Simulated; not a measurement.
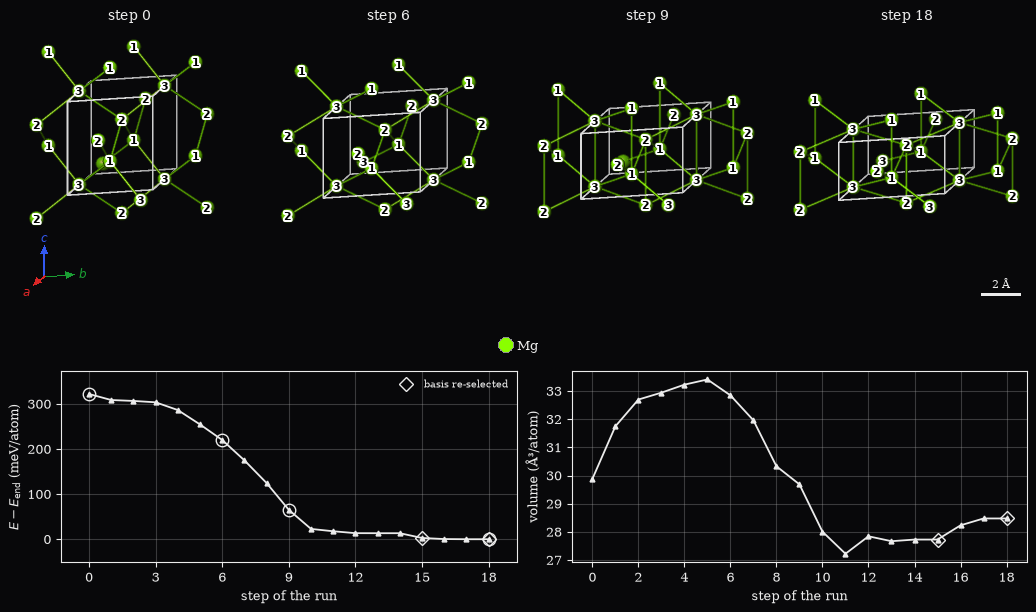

Frames of a relaxation of crystalline Mg (a generated structure, set up in P6_422), marked on the history of the run. A ball-and-stick model of the cell of the calculation, seen slightly off an axis.

The calculation used DFT PBE, scalar-relativistic, plane waves, PAW. Settings: plane-wave cutoff 420 eV; k-point mesh 12 × 12 × 10; occupations gaussian; smearing width 0.1 eV; no spin polarisation; cell and atoms relaxed; force threshold 0.01 eV/Å; at most 80 steps.

What happens along the run?

Answer. Over 16 accepted moves (18 points after the start) the energy falls by 322 meV per atom. All forces vanish by symmetry, so only the cell relaxes. Pressure: 1.79 GPa at the start and 0.02 GPa at the end. The SCF was repeated twice at an unchanged geometry on a basis and grid sized afresh for the cell, which shifted the energy by 10.6 meV per atom at most. The atoms keep their places relative to the cell (all moves are under 0.005 Å). Cell: a = b 4.555 → 5.657 Å (+24.2 %), c 4.988 → 3.082 Å (−38.2 %). Volume −4.7 %. Near-neighbour distances that change, for instance: Mg1–Mg1 4.988 → 3.082 Å, Mg1–Mg2 2.820 → 3.010 Å. Among the angles between lasting bonds that change: Mg2–Mg1–Mg2 107.7° → 140.1°, Mg2–Mg1–Mg3 91.2° → 71.0°, Mg2–Mg1–Mg3 132.4° → 123.9°. The space group stays P6_422 (No. 181). Cost: 6.3 min on 1 thread of Arm Neoverse V1, on a shared host, peak memory 0.47 GiB. Energy changes below include the shifts from bases selected anew. From step 0 to 6: volume +9.9 %, energy −102 meV per atom. From step 6 to 9: volume −9.6 %, energy −155 meV per atom. From step 9 to 18: volume −4.1 %, energy −65.1 meV per atom.

```json
{"step": "0", "E − E(0), meV/atom": "0.00", "pressure, GPa": "1.79", "volume, Å³/atom": "29.881", "note": ""}
{"step": "1", "E − E(0), meV/atom": "-13.38", "pressure, GPa": "0.56", "volume, Å³/atom": "31.748", "note": ""}
{"step": "2", "E − E(0), meV/atom": "-15.39", "pressure, GPa": "0.05", "volume, Å³/atom": "32.699", "note": ""}
{"step": "3", "E − E(0), meV/atom": "-18.44", "pressure, GPa": "-0.04", "volume, Å³/atom": "32.944", "note": ""}
{"step": "4", "E − E(0), meV/atom": "-35.62", "pressure, GPa": "-0.27", "volume, Å³/atom": "33.228", "note": ""}
{"step": "5", "E − E(0), meV/atom": "-67.55", "pressure, GPa": "-0.71", "volume, Å³/atom": "33.412", "note": ""}
{"step": "6", "E − E(0), meV/atom": "-102.06", "pressure, GPa": "-0.84", "volume, Å³/atom": "32.848", "note": ""}
{"step": "7", "E − E(0), meV/atom": "-147.22", "pressure, GPa": "-1.01", "volume, Å³/atom": "31.962", "note": ""}
{"step": "8", "E − E(0), meV/atom": "-197.56", "pressure, GPa": "-0.64", "volume, Å³/atom": "30.330", "note": ""}
{"step": "9", "E − E(0), meV/atom": "-256.99", "pressure, GPa": "-0.99", "volume, Å³/atom": "29.687", "note": ""}
{"step": "10", "E − E(0), meV/atom": "-299.28", "pressure, GPa": "-0.08", "volume, Å³/atom": "28.008", "note": ""}
{"step": "11", "E − E(0), meV/atom": "-304.45", "pressure, GPa": "0.58", "volume, Å³/atom": "27.224", "note": ""}
{"step": "12", "E − E(0), meV/atom": "-308.67", "pressure, GPa": "-0.13", "volume, Å³/atom": "27.844", "note": ""}
{"step": "13", "E − E(0), meV/atom": "-308.78", "pressure, GPa": "0.07", "volume, Å³/atom": "27.669", "note": ""}
{"step": "14", "E − E(0), meV/atom": "-308.79", "pressure, GPa": "0.00", "volume, Å³/atom": "27.728", "note": ""}
{"step": "15", "E − E(0), meV/atom": "-319.34", "pressure, GPa": "0.58", "volume, Å³/atom": "27.728", "note": "same geometry, new basis"}
{"step": "16", "E − E(0), meV/atom": "-321.74", "pressure, GPa": "0.18", "volume, Å³/atom": "28.232", "note": ""}
{"step": "17", "E − E(0), meV/atom": "-322.13", "pressure, GPa": "0.02", "volume, Å³/atom": "28.477", "note": ""}
{"step": "18", "E − E(0), meV/atom": "-322.14", "pressure, GPa": "0.02", "volume, Å³/atom": "28.477", "note": "same geometry, new basis"}
```
